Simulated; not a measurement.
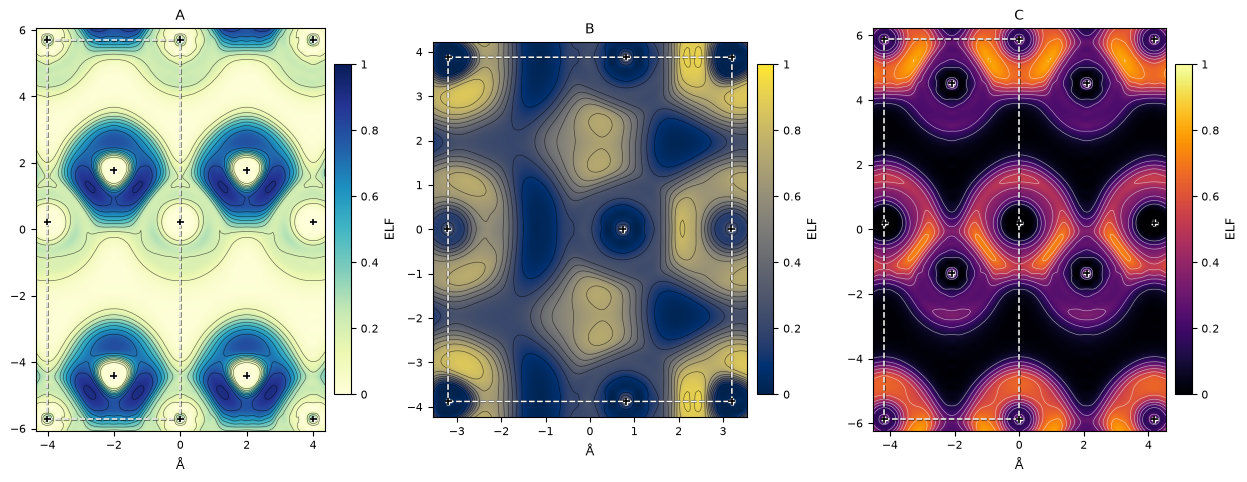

The electron localisation function of 3 systems, each on a plane through atoms (crosses mark nuclei in the plane).

Level of theory: DFT, r2SCAN, plane waves, PAW.

System 1: Ga2SbAs, the (100) plane of the conventional cell. Space group P-4m2; started from the ordered alloy on zincblende lattice prototype, which need not be the ambient phase.

```
CELL_PARAMETERS angstrom
4.18130 0.00000 0.00000
0.00000 4.18130 0.00000
0.00000 0.00000 11.75768
ATOMIC_POSITIONS crystal
As 0.50000 0.00000 0.11590
Ga 0.50000 0.50000 0.00000
As 0.00000 0.50000 0.88410
Ga 0.00000 0.00000 0.76771
Sb 0.50000 0.00000 0.63367
Ga 0.50000 0.50000 0.50000
Sb 0.00000 0.50000 0.36633
Ga 0.00000 0.00000 0.23229
```

System 2: InGaP2, the (100) plane of the conventional cell. Space group P-4m2; started from the ordered alloy on zincblende lattice prototype, which need not be the ambient phase.

```
CELL_PARAMETERS angstrom
4.00525 0.00000 0.00000
0.00000 4.00525 0.00000
0.00000 0.00000 11.42482
ATOMIC_POSITIONS crystal
Ga 0.50000 0.00000 0.88466
P 0.50000 0.50000 0.00000
Ga 0.00000 0.50000 0.11534
P 0.00000 0.00000 0.22953
In 0.50000 0.00000 0.36533
P 0.50000 0.50000 0.50000
In 0.00000 0.50000 0.63467
P 0.00000 0.00000 0.77047
```

System 3: Ga4AsP3, the (011) plane of the conventional cell. Space group Pm; started from the ordered alloy on wurtzite lattice prototype, which need not be the ambient phase.

```xyz
8
Lattice="-6.3974 0.0000 -0.0003 0.0000 -3.8808 0.0000 0.0003 0.0000 6.7169" Properties=species:S:1:pos:R:3 pbc="T T T"
P    -0.0035    0.0000    2.2219
P    -6.3892   -1.9404    5.6123
P    -3.2004   -1.9404    1.1251
As   -3.1854    0.0000    4.4735
Ga   -4.0263    0.0000    2.1921
Ga   -4.0249   -1.9404    5.6456
Ga   -0.8205   -1.9404    1.1195
Ga   -0.7394    0.0000    4.4766
```

Question: Match each panel to its system.

Answer: Panel A is system 2, InGaP2: the plane holds Ga, P and In. Ga–P (2.39 Å): the ELF peaks at about 0.90 in the valence shell of P, 0.9 Å from its nucleus, and is about 0.80 at the midpoint. Panel B is system 3, Ga4AsP3: the plane holds P, As and Ga. Ga–As (2.45 Å): the ELF peaks at about 0.80 between the atoms; a covalent bond. Panel C is system 1, Ga2SbAs: the plane holds As, Ga and Sb. Ga–As (2.50 Å): the ELF peaks at about 0.80 between the atoms; a shared electron pair.

Timing: 3 timed runs behind this (r2SCAN single point; inputs of 8 atoms) took 10 to 16 s of wall time each, on 4 threads of Arm Neoverse V2 or Intel Xeon Platinum 8375C (Ice Lake). Launch command: `dft run input.yaml --threads 4 --pin off --max-ram 6451MiB --backend cpu --events-out ev --progress --plain --runs-dir out`. The hosts were shared with other jobs. The program was a development build.
